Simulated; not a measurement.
## Electronic structure of KFeO2 in real space

```
K Fe O
1.0
     3.65284    0.00000    0.00000
    -1.82642    3.16345    0.00000
     0.00000    0.00000    5.84691
K Fe O
1 1 2
Direct
  0.00000 0.00000 0.50000
  0.00000 0.00000 0.00000
  0.33333 0.66667 0.00000
  0.66667 0.33333 0.00000
```

Space group P6/mmm; a structure generated by program, which may or may not match a known phase; spin-polarised.

Level of theory: DFT PBE, scalar-relativistic, plane waves, PAW.

Core electrons are frozen (PAW), and the valence fields are smoothed inside the atomic spheres.

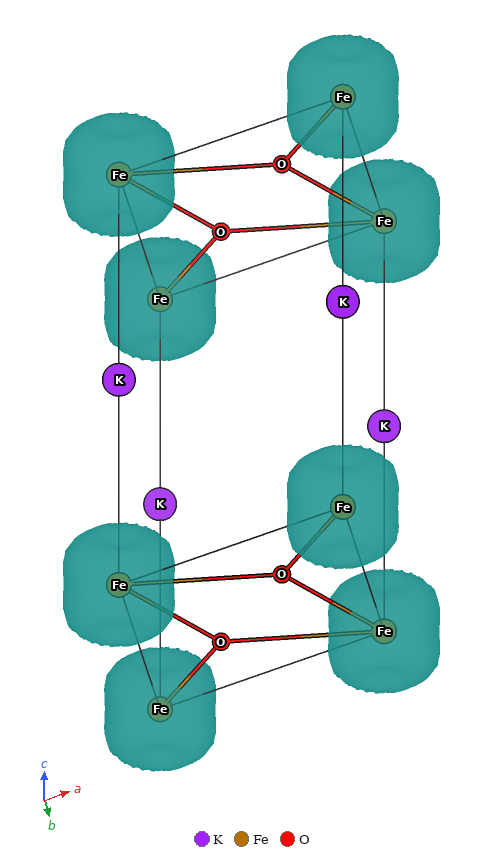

Figure 1. Isosurface of the spin density at +0.3 e/Å³ (teal), seen at an oblique angle. Sticks mark near contacts.

**Which atoms carry the moments, and with what signs?**

The spin density sits on Fe: +2.7 μB in one cell of 4 atoms: parallel moments, as they must be, since the calculation's own cell holds one magnetic site. The cell of the calculation (4 atoms) carries 2.9 μB of net spin moment.

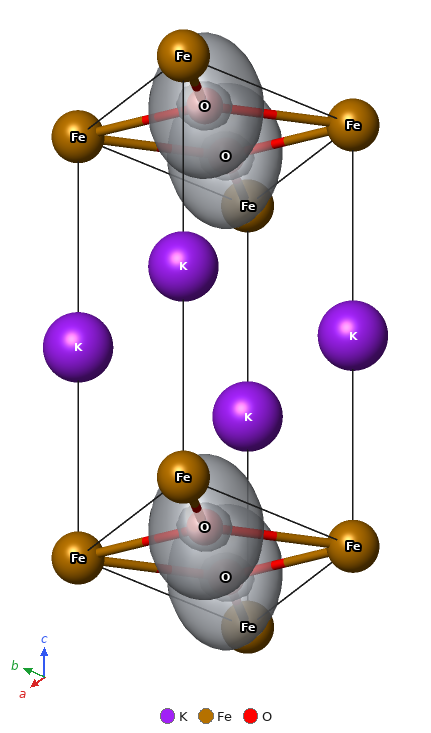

Figure 2. Isosurface of the electron localisation function at 0.7 (grey), seen at an oblique angle. Core shells and regions of very low density are left out. Sticks mark near contacts.

**What do the ELF domains correspond to?**

The ELF exceeds this value in two regions wrapped around O (the valence shell of each), counted in one cell of 4 atoms. Any copies at cell faces, edges or corners count once. Profiles from the grid: Fe–O (2.11 Å): the ELF peaks at about 0.85 in the valence shell of O, 0.6 Å from its nucleus, and is about 0.20 at the midpoint (no localised pair shows between them). K–Fe (2.92 Å): the ELF is about 0.15 at the midpoint (no localised pair shows between them).

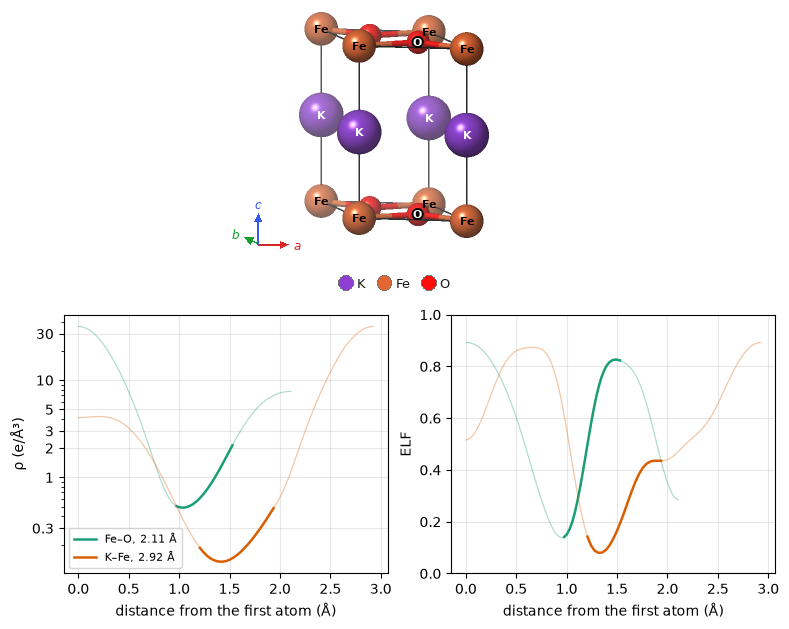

Figure 3. Valence pseudo-density and ELF along straight lines between neighbouring atoms. Thin, pale parts lie inside the atomic spheres. The structure is drawn too.

**Compare the contacts.**

Fe–O (2.11 Å): the density is about 0.49 e/Å³ at the midpoint; the ELF peaks at about 0.85 in the valence shell of O, 0.6 Å from its nucleus, and is about 0.20 at the midpoint: no shared electron pair shows on this line.
K–Fe (2.92 Å): ρ at the midpoint is about 0.14 e/Å³; the ELF is about 0.15 at the midpoint: no localised pair shows between them.

**How much charge does the calculation move between the atoms?**

Electrons move from K and Fe towards O. Bader charges: K +0.67, Fe +1.18 and O −0.92 e.

**Does the calculation give a band gap?**

It has no gap at the Fermi level in this calculation; for some compounds with open d or f shells that is a failure of the functional, or of the magnetic order tried, and not a property.

Cost: the run behind this (4 atoms in its input, 3 SCF iterations) took 72 s of wall time on one thread of Intel Xeon Platinum 8259CL (Skylake/Cascade Lake), with a peak memory of 0.58 GiB. The command was `dft run input.yaml --threads 1 --pin off --max-ram 2560MiB --backend cpu --events-out ev --progress --plain --runs-dir out`. The host was shared, so the time is rough. The program was a development build.
